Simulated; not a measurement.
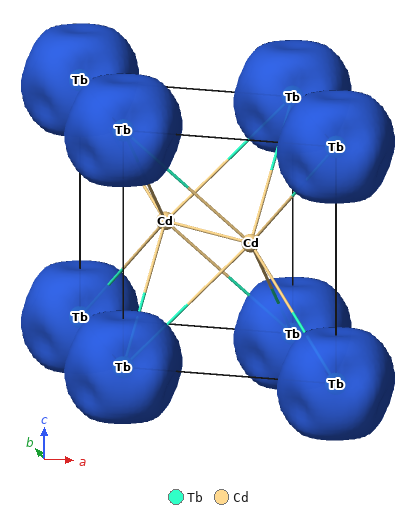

TbCd2. Isosurface of the magnetisation density (up minus down) at +0.05 e/Å³ (blue), seen at an oblique angle. Sticks mark near contacts.

Space group P6/mmm; started from the AlB2 prototype; computed pressure about 14 GPa in this cell; the SCF solution may not be the lowest one; Hubbard U of 5 eV on Tb f only; spin-polarised.

Theory: DFT PBE+U, scalar-relativistic, plane waves, PAW.

### Describe the spin distribution.

The spin density sits on Tb: +6.3 μB in one cell of 3 atoms: parallel moments, as they must be, since the calculation's own cell holds one magnetic site. The cell of the calculation (3 atoms) carries 6.7 μB of net spin moment.

Timing: the PBE+U single point behind this (3 atoms in its input) took 34 s on 4 threads of Arm Neoverse V1, with a peak memory of 1.5 GiB. The host was shared with other jobs. The program was a development build.
